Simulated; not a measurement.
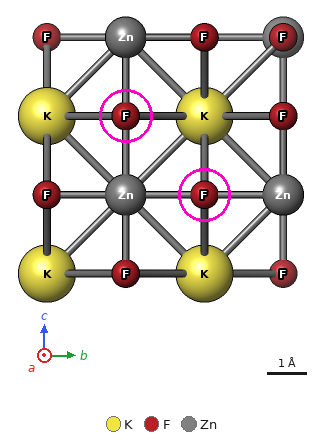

Perfect KZnF₃. A ball-and-stick model of the atoms within 4.6 Å of one point, seen along the a axis.

All numbers below come from DFT, PBEsol, PAW, plane waves. (plane-wave cutoff 420 eV; k-point mesh 1 × 1 × 1; mesh shifted by (0.25, 0.25, 0.25); no spin polarisation) Fermi-Dirac smearing of 0.01 eV. A uniform background neutralises the charged cell. The axes drawn are those of the host's conventional cell.

A fluorine atom is replaced by potassium and an extra fluorine atom is put between the host's atoms (an interstitial), the two sites 3.5 Å apart at the ringed places, in charge state +1. The supercell has 40 sites, and the atoms are relaxed at the host's cell.

**Predict the relaxed surroundings of the defect.**

In the host the F atom has 2 Zn at 2.03 Å; the K atom ends with 6 F at 2.39 to 2.80 Å, 2 Zn at 2.68 to 2.81 Å, 2 K at 2.71 to 2.74 Å. The F atom starts at a place that has, in the undisturbed host, about 4 F at 2.02 to 2.03 Å, 2 K at 2.02 to 2.03 Å around it and ends with 1 Zn at 1.87 Å. Of the host's atoms, a fluorine atom moves furthest from its site, by 2.20 Å. The K atom itself moves about 1.29 Å from where it was put, the exact value depending on how a shift of the host is counted. The F atom itself moves about 1.89 Å from where it was put, the exact value depending on how a shift of the host is counted.

The relaxed defect, seen from the same direction:

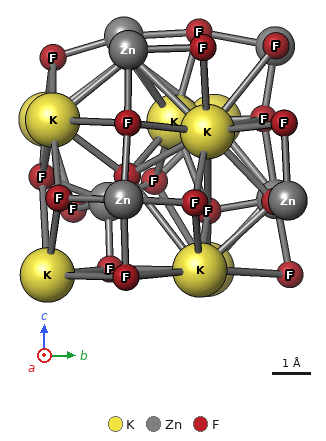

Limits of the set-up: the periodic images lie only 8.1 Å apart, so the values are limited by the cell's size; the cell is charged, on a uniform background, and energies carry no finite-size correction.

Run time: the PBEsol relaxation behind this (41 atoms in its input) took 98 s of wall time on 7 threads of Arm Neoverse V2. The command was `dft run in.yaml --threads 7 --pin off --max-ram 13300MiB --runs-dir r --events-out ev --progress --plain`. The machine was shared, so the time is rough. The program was a development build.
